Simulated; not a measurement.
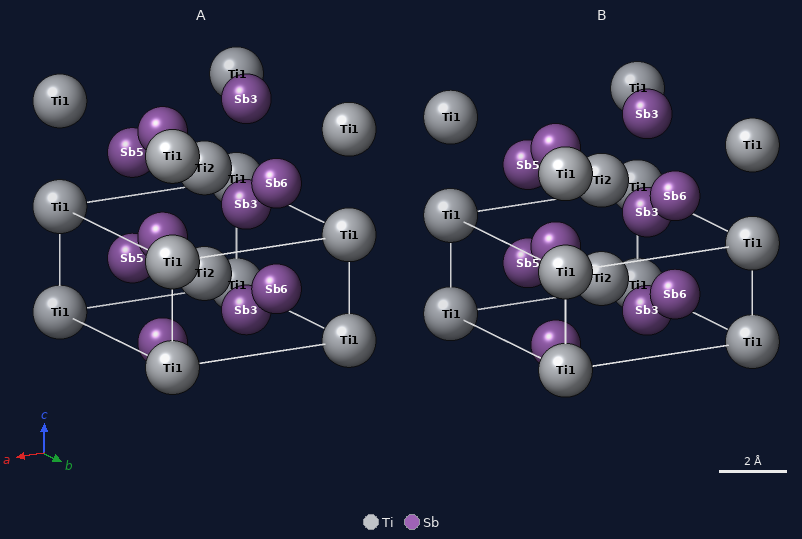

Two geometries of crystalline TiSb2 (a generated structure, set up in Pnnm), drawn at one scale. One is the start of a relaxation, the other its converged end. Style: spheres-only. Shown: the cell of the calculation, repeated 1 × 1 × 2 with one cell outlined, from a free direction.

Theory: DFT, PAW plane waves, PBEsol. Settings: plane-wave cutoff 420 eV; k-point mesh 5 × 4 × 9; occupations fermi dirac; smearing width 0.1 eV; no spin polarisation; cell and atoms relaxed; at most 60 steps.

> Which of the two is the end point?

Structure B is the relaxed one. The start is a swapped structure. The largest moves relative to the cell, 0.037 Å, are those of Sb atoms. Ti stays in place. The drawn cell changes as follows: a 6.122 → 6.479 Å (+5.8 %), b 6.982 → 7.127 Å (+2.1 %), c 3.323 → 3.093 Å (−6.9 %); the volume changes by +0.5 %. Among the contacts that change: Sb–Sb 3.323 → 3.093 Å, Ti–Ti 3.323 → 3.093 Å, Sb–Sb 2.878 → 2.958 Å, Sb–Ti 2.755 → 2.811 Å. Bond angles that change, for instance: Ti–Sb–Ti 74.2° → 66.8°, Sb–Ti–Sb 74.2° → 66.8°, Sb–Ti–Sb 105.8° → 113.2°. The space group stays Pnnm (No. 58). After 4 accepted moves (6 points after the start) the energy has fallen by 0.312 eV per cell of the calculation. The largest force component goes from 0.055 to 0.00049 eV/Å. Pressure: 2.53 GPa at the start and 0.01 GPa at the end. The line search rejected the trial step at point 2 of the run, counted from 0. The SCF was repeated once at an unchanged geometry on a basis and grid sized afresh for the cell, which shifted the energy by 0.4 meV per cell of the calculation at most. The run took 110 s on 2 threads of Arm Neoverse V1, on a shared host, peak memory 0.59 GiB.
